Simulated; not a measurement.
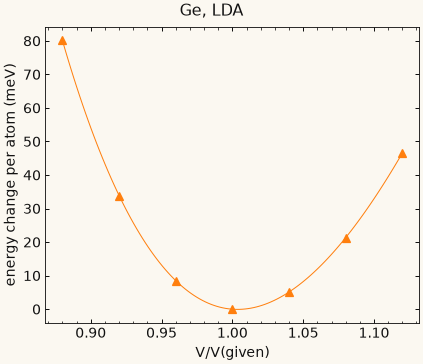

The plot gives the computed energy change per atom against V/V(given) for Ge, space group P6_3/mmc (No. 194).

The given structure:
```xyz
4
Lattice="2.9686 0.0000 0.0000 -1.4843 2.5709 0.0000 0.0000 0.0000 9.4616" Properties=species:S:1:pos:R:3 pbc="T T T"
Ge    0.0000    0.0000    0.0000
Ge    2.9686    0.0000    4.7308
Ge    0.0000    1.7139    2.3654
Ge    1.4843    0.8570    7.0962
```

Computed with an electronic-structure code: plane-wave DFT, scalar-relativistic PAW made under PBE with cores redone for the functional, no dispersion; the given relaxed cell is scaled uniformly, energy at zero smearing counts from the unscaled cell, pressure at the given Fermi-Dirac smearing is positive in compression. Level: LDA, no spin polarisation.

wave cutoff 420 eV; smearing width 0.1 eV; k mesh 14×14×4.

V(given) is 18.05 Å³/atom.

This calculation gives: equilibrium volume 18.12 Å³/atom and bulk modulus 74.3 GPa.

Now the level changes from LDA to RPBE, each curve being scaled from that level's own relaxed cell. The second calculation uses k mesh 13×13×4. What happens?

The equilibrium volume rises from 18.12 to 19.97 Å³/atom (+10 %) and the bulk modulus falls from 74.3 to 59.6 GPa (−20 %). As usual, the local density approximation binds more tightly than this gradient-corrected functional.

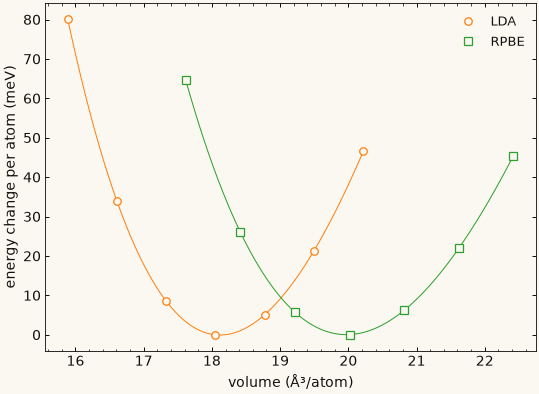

The two results together.

V0 and the bulk modulus come from third-order Birch–Murnaghan fits.

Timing: 14 timed runs behind this (inputs of 4 atoms) needed 3.7 to 8.3 s of wall time each (median 5.2 s), on 2 threads of Arm Neoverse V1 or Arm Neoverse V2. The hosts were shared with other jobs. The program was a development build.
